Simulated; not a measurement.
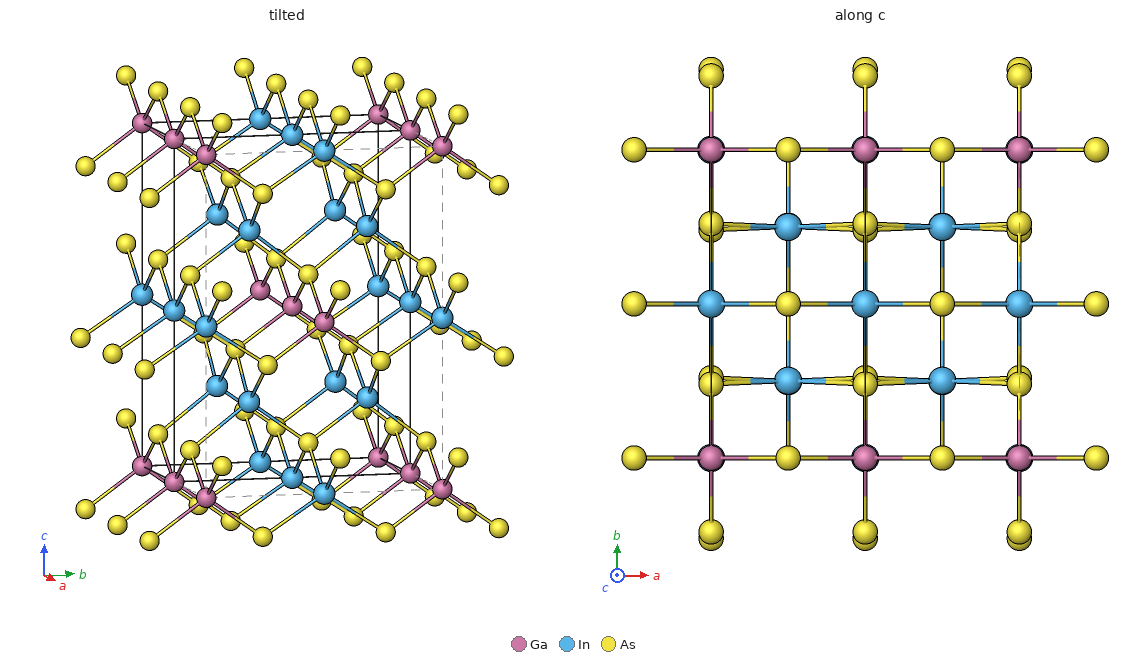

Crystal structure, ball-and-stick style, seen slightly off an axis and along the c axis. One conventional unit cell is drawn solid; the view covers 2×1×1 cells. A few atoms beyond the faces are included.

In$_{3}$GaAs$_{4}$, space group Amm2 (No. 38), a = 4.24 Å, b = 8.49 Å, c = 12.01 Å, α = 90.00°, β = 90.00°, γ = 90.00°.

Setup: unnamed code, difference of finished runs, DFT, r2SCAN, plane waves, PAW; an energy cutoff of 500 eV.

Question: What is the band gap, if any?

Answer: A semiconductor at this level, with a gap of 0.05 eV.

Its origin is a structure type filled with these elements by a generator (whether the compound takes this form wasn't checked). Earlier steps of the study, as a rule a relaxation of our own, may have changed the cell and positions, so they can lie some per cent off the listed ones. The program was used for an electronic-structure calculation on it.
